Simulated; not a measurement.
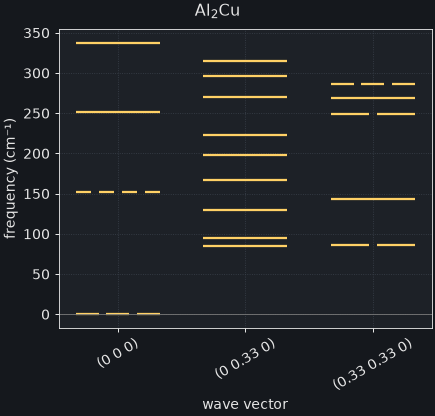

The plot gives the computed phonon frequencies at several wave vectors (in fractions of the reciprocal vectors of the given cell) for Al₂Cu, space group P-3m1 (No. 164) (cell built by us, not taken from a database). Imaginary frequencies are drawn as negative.

Structure:
```
CELL_PARAMETERS angstrom
2.86807 0.00000 0.00000
-1.43403 2.48382 0.00000
0.00000 0.00000 6.22445
ATOMIC_POSITIONS crystal
Al 0.33333 0.66667 0.18350
Al 0.66667 0.33333 0.81650
Cu 0.00000 0.00000 0.50000
```

Method: harmonic phonon frequencies at the irreducible points of a q mesh with atoms at rest in the given cell, q in fractions of the reciprocal cell vectors, no long-range term at q = 0, imaginary frequencies are negative, the first points where there are many; plane waves with PAW datasets. Level: PBE, no spin polarisation.

wave cutoff 420 eV; k mesh 18×18×8; occupations Fermi–Dirac; smearing width 0.15 eV; pressure 0 GPa; phonon method linear response; q mesh 3×3×1.

Is the structure dynamically stable by these modes?

No frequency is imaginary, so the structure is stable to these displacements at the wave vectors computed.

What is the highest frequency?

The highest mode among the wave vectors computed lies at 337.5 cm⁻¹, at (0 0 0).

Caveats: levels loosely converged; metal sensitive to the k mesh.

Time and hardware: the PBE phonon run behind this took 31 min of wall time on one thread of Arm Neoverse V1, with a peak memory of 2.1 GiB. The command was `dft run input.yaml --threads 1 --pin off --max-ram 3072MiB --backend cpu --events-out ev --progress --plain --runs-dir out`. The host was shared, and the program was a development build.
